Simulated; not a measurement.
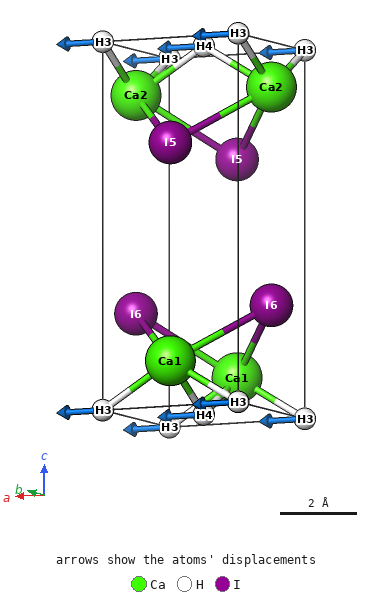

One vibrational mode of crystalline CaHI (a generated structure) at the zone centre. Displacements are drawn as blue arrows; their common scale and sign are arbitrary. A ball-and-stick model of the cell of the calculation, seen from a free direction.

Computed with an electronic-structure code, DFT PBE, scalar-relativistic, plane waves, PAW. Set-up: plane-wave cutoff 420 eV; k-point mesh 6 × 6 × 4; occupations fixed; no spin polarisation.

Frequencies are those without the non-analytic (LO–TO) term.

### What mode is this, and where does it lie in the spectrum?

This is the E_u mode (doubly degenerate; one member of the set is drawn) at 761 cm⁻¹, optical level 7 of 10, counted from below, infrared-active by symmetry. The I atoms stay at rest; the Ca atoms hardly move; the H sublattice moves as a whole against them, along a; it stretches short Ca–H bonds (2.35 Å); the kinetic energy is shared as H 98 %, Ca 2 %. Its infrared intensity is 100 (D/Å)²/amu for the set.

The PBE phonon run behind this took 11 min (wall time) on one thread of Arm Neoverse V2, with a peak memory of 1.5 GiB. Launch command: `dft run input.yaml --threads 1 --pin off --max-ram 2560MiB --backend cpu --events-out ev --progress --plain --runs-dir out`. The host was shared, so the time is rough. The program was a development build.
